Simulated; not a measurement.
# What a change does: single-point calculation on Ni

System: Ni (1 atom in the cell).
Method of the first run: DFT r2SCAN, scalar-relativistic, plane waves, PAW, spin-polarised.

Text and figures count atoms from 1; the logs count them from 0 in places.

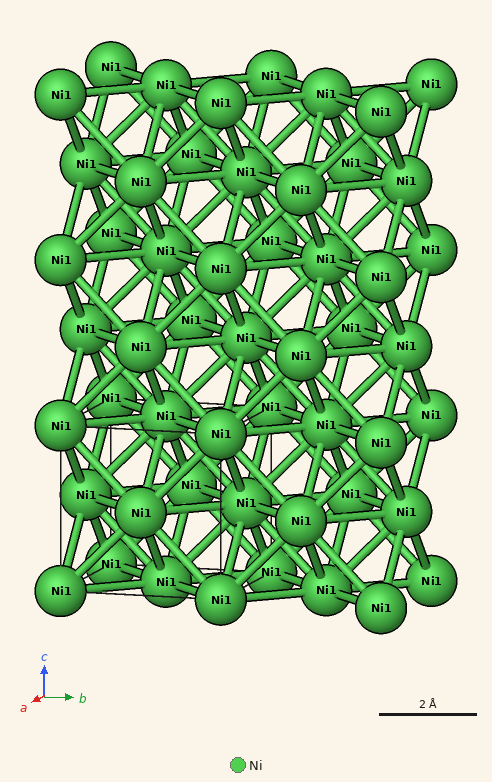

**Figure 1.** The input geometry (ball-and-stick view of the cell 4 times as large as that of the calculation, set on its symmetry axes, repeated 1 × 2 × 3, seen slightly off an axis; atoms are numbered from 1 in the order of the input). Near neighbours in the crystal (not all of them lie inside the picture): Ni has 12 Ni at 2.46 Å.

### The input, the first run
```yaml
crystal:
  lattice:
    - [0.0, 1.7394930238, 1.7394930238]
    - [1.7394930238, 0.0, 1.7394930238]
    - [1.7394930238, 1.7394930238, 0.0]
  atoms:
    - { symbol: Ni, position: [0.0, 0.0, 0.0], spin: 0.5 }
basis:
  ecutwfc: 600
  ecutrho_ratio: 5
kpoints:
  mp_grid: { grid: [20, 20, 20] }
hamiltonian:
  xc: r2scan
scf:
  occupations: { method: gaussian, width: 0.05 }
output:
  forces: true
  stress: true
  eigenvalues: true
  populations: true
magnetization:
  spin_polarized: true
```

Hardware: 2 threads of an x86-64 CPU, shared host.

### Output, shortened to warnings, some set-up lines, iterations and results (the first run)
```
Basis set: ecut = 600 eV, 339 PW (Γ), exchange–correlation on 96×96×96 points (64 copies of the dense FFT grid, shifted against one another)
Symmetry: 48 space group operations
k-points: 256 of 8000
Initial density: superposition of atomic densities (chi_scale 0.1, normalization cell)
[...]
SCF iter   1: F=—  HF=-5844.354369 eV  |F-HF|=—  |Δ(HF+E_count)|=         —  Δρ=7.55e-2 (↑2.35e-2 ↓7.55e-2)  dr2=2.35e-1  dr2_τ=5.40e-3  dr2_m=2.13e-1  M=0.665 μB ∫|m|=0.712 …
SCF iter   2: F=—  HF=-5844.214175 eV  |F-HF|=—  |Δ(HF+E_count)|=         —  Δρ=1.35e-1 (↑7.20e-2 ↓1.35e-1)  dr2=2.95e-1  dr2_τ=5.29e-3  dr2_m=9.92e-1  M=1.160 μB ∫|m|=1.309 …
SCF iter   3: F=—  HF=-5846.452985 eV  |F-HF|=—  |Δ(HF+E_count)|=    2.24e0  Δρ=2.28e-1 (↑1.01e-1 ↓2.28e-1)  dr2=6.17e0  dr2_τ=6.48e-3  dr2_m=4.33e-1  M=0.733 μB ∫|m|=0.909 …
SCF iter   4: F=—  HF=-5845.210917 eV  |F-HF|=—  |Δ(HF+E_count)|=    1.24e0  Δρ=4.77e-2 (↑3.03e-2 ↓4.77e-2)  dr2=2.76e-1  dr2_τ=1.53e-2  dr2_m=9.08e-3  M=0.870 μB ∫|m|=1.058 …
SCF iter   5: F=—  HF=-5845.169589 eV  |F-HF|=—  |Δ(HF+E_count)|=   4.13e-2  Δρ=1.79e-2 (↑1.12e-2 ↓1.79e-2)  dr2=5.89e-2  dr2_τ=6.10e-5  dr2_m=1.39e-3  M=0.819 μB ∫|m|=1.012 …
[... 6 lines ...]
SCF iter  12: F=—  HF=-5845.291480 eV  |F-HF|=—  |Δ(HF+E_count)|=   1.89e-5  Δρ=3.81e-5 (↑3.81e-5 ↓1.41e-5)  dr2=7.35e-8  dr2_τ=1.30e-9  dr2_m=3.16e-8  M=0.755 μB ∫|m|=0.921 …
SCF iter  13: F=—  HF=-5845.291482 eV  |F-HF|=—  |Δ(HF+E_count)|=   2.79e-6  Δρ=1.62e-5 (↑1.62e-5 ↓7.33e-6)  dr2=1.83e-8  dr2_τ=3.41e-10  dr2_m=3.41e-9  M=0.755 μB ∫|m|=0.921 …
SCF iter  14: F=—  HF=-5845.291483 eV  |F-HF|=—  |Δ(HF+E_count)|=   8.15e-7  Δρ=8.91e-6 (↑3.19e-6 ↓8.91e-6)  dr2=8.12e-9  dr2_τ=3.21e-11  dr2_m=1.06e-9  M=0.755 μB ∫|m|=0.921 …
SCF iter  15: F=-5845.291483 eV  HF=-5845.291483 eV  |F-HF|=1.16e-9  |Δ(HF+E_count)|=   2.25e-8  Δρ=1.46e-5 (↑2.57e-6 ↓1.46e-5)  dr2=1.60e-8  dr2_τ=4.51e-11  dr2_m=4.43e-9  …
SCF 1 converged in 15 iterations: F = -5845.291483 eV  dr2 = 1.60e-8
this state was not tested for a lower state beside it, because the mixer in use, unlike msr1, does not test its closes by its own steps (another_mixer; see scf.mixing.algorithm and scf.lower_state_search)
SCF converged after 15 iterations
Magnetization: 0.7552 μB (9.3776 up, 8.6224 down)
Absolute magnetization: 0.9226 μB (∫|ρ↑−ρ↓|, with the PAW one-centre terms)
Spin contamination: 0.0202 ħ² per cell (⟨S²⟩ above its minimum at these occupations)
Per-site moments (μB) at R_I (Å): [(0.8219919370928707, 1.0147560331884298)]
Free energy (F): -5845.291483 eV
Harris-Foulkes:  -5845.291483 eV  (|F-HF|=1.16e-9)
Internal energy: -5845.289682 eV  (E = F + TS)
E sigma→0 (E₀):  -5845.290583 eV
Entropy (-TS):   -0.001801 eV (-1.801 meV/atom)
Fermi energy:    18.880007 eV
--- Per-component energies (eV) ---
  E_band       = -298.440516
  E_kinetic    = 282.123143
  E_local      = -3388.192197  (includes V_loc(G=0)·N_el)
  E_nonlocal   = 640.301160
  E_hartree    = 1418.027509
  E_xc         = -78.956298
  E_vxc        = -117.237122  (∫ρ·V_xc dr)
  E_paw        = -1644.034360  (= ΣΔE_a)
  E_vpaw       = -560.180673  (= ΣTr[D̂ρ^β])
  E_aug_tail   = 0.000073  (compensation charges beyond the density's cutoff)
  E_vtau       = 8.699756  (kinetic-family band-sum trace: ∫τ·v_τ [+ j·A + Jᵃ·Aᵃ] dr)
  E_ewald      = -3074.258643
  E_core_change = -0.300069  (= ΣΔE_core)
  E_smearing   = -0.001801  (= −TS)
  E_closure    = -0.000000  (closes the sum)
  Σ components = -5845.291483   (vs F -5845.291483, Δ=0.00e0)
--- Forces (eV/Å), atoms counted from 1 ---
  atom   1  Ni    -0.00000000     0.00000000     0.00000000
  max |Σ_I F_I| component: 1.56e-31 eV/Å
--- Stress (GPa, compression-positive) ---
       -0.014728      -0.000000      -0.000000
        0.000000      -0.014728      -0.000000
       -0.000000       0.000000      -0.014728
  P = ⅓ Tr σ = -0.0147 GPa (-0.147 kbar)
--- Löwdin populations: 1 site ---
  site symbol       q [e]    m [muB]
     0     Ni     17.7747     0.8035
  spilling = 0.012518 (of n_electrons = 18.000000)
```

For the second run the input was changed thus:
```diff
-    - { symbol: Ni, position: [0.0, 0.0, 0.0], spin: 0.5 }
+    - { symbol: Ni, position: [0.0, 0.0, 0.0], spin: 0.89 }
```

What does this change do to the results?

The energy is the same within 0.01 meV per atom. The number of SCF iterations is the same.

### Output, shortened to warnings, some set-up lines, iterations and results (the second run)
```
Basis set: ecut = 600 eV, 339 PW (Γ), exchange–correlation on 96×96×96 points (64 copies of the dense FFT grid, shifted against one another)
Symmetry: 48 space group operations
k-points: 256 of 8000
Initial density: superposition of atomic densities (chi_scale 0.1, normalization cell)
[...]
SCF iter   1: F=—  HF=-5844.449734 eV  |F-HF|=—  |Δ(HF+E_count)|=         —  Δρ=6.56e-2 (↑1.17e-2 ↓6.56e-2)  dr2=2.75e-1  dr2_τ=5.11e-3  dr2_m=1.12e-1  M=0.898 μB ∫|m|=0.980 …
SCF iter   2: F=—  HF=-5844.081539 eV  |F-HF|=—  |Δ(HF+E_count)|=         —  Δρ=9.19e-2 (↑3.19e-2 ↓9.19e-2)  dr2=2.60e-1  dr2_τ=2.32e-3  dr2_m=3.31e-1  M=1.164 μB ∫|m|=1.338 …
SCF iter   3: F=—  HF=-5846.308109 eV  |F-HF|=—  |Δ(HF+E_count)|=    2.23e0  Δρ=2.23e-1 (↑9.18e-2 ↓2.23e-1)  dr2=5.65e0  dr2_τ=6.03e-3  dr2_m=4.62e-1  M=0.737 μB ∫|m|=0.924 …
SCF iter   4: F=—  HF=-5845.188965 eV  |F-HF|=—  |Δ(HF+E_count)|=    1.12e0  Δρ=4.40e-2 (↑2.95e-2 ↓4.40e-2)  dr2=2.42e-1  dr2_τ=1.40e-2  dr2_m=6.66e-3  M=0.870 μB ∫|m|=1.064 …
SCF iter   5: F=—  HF=-5845.160051 eV  |F-HF|=—  |Δ(HF+E_count)|=   2.89e-2  Δρ=1.83e-2 (↑1.08e-2 ↓1.83e-2)  dr2=5.91e-2  dr2_τ=6.09e-5  dr2_m=1.67e-3  M=0.821 μB ∫|m|=1.017 …
[... 6 lines ...]
SCF iter  12: F=—  HF=-5845.291480 eV  |F-HF|=—  |Δ(HF+E_count)|=   1.20e-5  Δρ=3.51e-5 (↑3.51e-5 ↓1.36e-5)  dr2=8.07e-8  dr2_τ=1.06e-9  dr2_m=1.93e-8  M=0.755 μB ∫|m|=0.921 …
SCF iter  13: F=—  HF=-5845.291483 eV  |F-HF|=—  |Δ(HF+E_count)|=   2.72e-6  Δρ=1.70e-5 (↑1.70e-5 ↓5.73e-6)  dr2=1.45e-8  dr2_τ=2.97e-10  dr2_m=6.59e-9  M=0.755 μB ∫|m|=0.921 …
SCF iter  14: F=—  HF=-5845.291483 eV  |F-HF|=—  |Δ(HF+E_count)|=   4.75e-7  Δρ=4.69e-6 (↑2.58e-6 ↓4.69e-6)  dr2=2.83e-9  dr2_τ=1.88e-11  dr2_m=1.79e-10  M=0.755 μB …
SCF iter  15: F=-5845.291483 eV  HF=-5845.291483 eV  |F-HF|=5.15e-9  |Δ(HF+E_count)|=   2.80e-8  Δρ=1.40e-5 (↑3.05e-6 ↓1.40e-5)  dr2=1.68e-8  dr2_τ=4.02e-11  dr2_m=3.44e-9  …
SCF 1 converged in 15 iterations: F = -5845.291483 eV  dr2 = 1.68e-8
this state was not tested for a lower state beside it, because the mixer in use, unlike msr1, does not test its closes by its own steps (another_mixer; see scf.mixing.algorithm and scf.lower_state_search)
SCF converged after 15 iterations
Magnetization: 0.7552 μB (9.3776 up, 8.6224 down)
Absolute magnetization: 0.9226 μB (∫|ρ↑−ρ↓|, with the PAW one-centre terms)
Spin contamination: 0.0202 ħ² per cell (⟨S²⟩ above its minimum at these occupations)
Per-site moments (μB) at R_I (Å): [(0.8219960791729555, 1.0147560331884298)]
Free energy (F): -5845.291483 eV
Harris-Foulkes:  -5845.291483 eV  (|F-HF|=5.15e-9)
Internal energy: -5845.289682 eV  (E = F + TS)
E sigma→0 (E₀):  -5845.290583 eV
Entropy (-TS):   -0.001801 eV (-1.801 meV/atom)
Fermi energy:    18.880006 eV
--- Per-component energies (eV) ---
  E_band       = -298.440669
  E_kinetic    = 282.123102
  E_local      = -3388.192588  (includes V_loc(G=0)·N_el)
  E_nonlocal   = 640.301263
  E_hartree    = 1418.027826
  E_xc         = -78.956280
  E_vxc        = -117.237094  (∫ρ·V_xc dr)
  E_paw        = -1644.034367  (= ΣΔE_a)
  E_vpaw       = -560.180903  (= ΣTr[D̂ρ^β])
  E_aug_tail   = 0.000073  (compensation charges beyond the density's cutoff)
  E_vtau       = 8.699754  (kinetic-family band-sum trace: ∫τ·v_τ [+ j·A + Jᵃ·Aᵃ] dr)
  E_ewald      = -3074.258643
  E_core_change = -0.300069  (= ΣΔE_core)
  E_smearing   = -0.001801  (= −TS)
  E_closure    = -0.000000  (closes the sum)
  Σ components = -5845.291483   (vs F -5845.291483, Δ=0.00e0)
--- Forces (eV/Å), atoms counted from 1 ---
  atom   1  Ni    -0.00000000    -0.00000000     0.00000000
  max |Σ_I F_I| component: 1.64e-31 eV/Å
--- Stress (GPa, compression-positive) ---
       -0.014635       0.000000      -0.000000
       -0.000000      -0.014635       0.000000
       -0.000000       0.000000      -0.014635
  P = ⅓ Tr σ = -0.0146 GPa (-0.146 kbar)
--- Löwdin populations: 1 site ---
  site symbol       q [e]    m [muB]
     0     Ni     17.7747     0.8035
  spilling = 0.012518 (of n_electrons = 18.000000)
```

### The two runs side by side

```csv
quantity,the first run,the second run
outcome,converged,converged
free energy per atom (eV),−5845.2915,−5845.2915
"energy per atom, smearing taken to zero (eV)",−5845.2906,−5845.2906
gap on the mesh (eV),0.00,0.00
net moment of the cell (μB),0.76,0.76
absolute moment of the cell (μB),0.92,0.92
pressure (GPa),−0.01,−0.01
largest force (eV/Å),0.000,0.000
SCF iterations,15,15
irreducible k-points,256,256
plane waves at Γ,339,339
wall time (shared host),17 s,17 s
```

For both runs: Warnings: no lower state was ruled out.
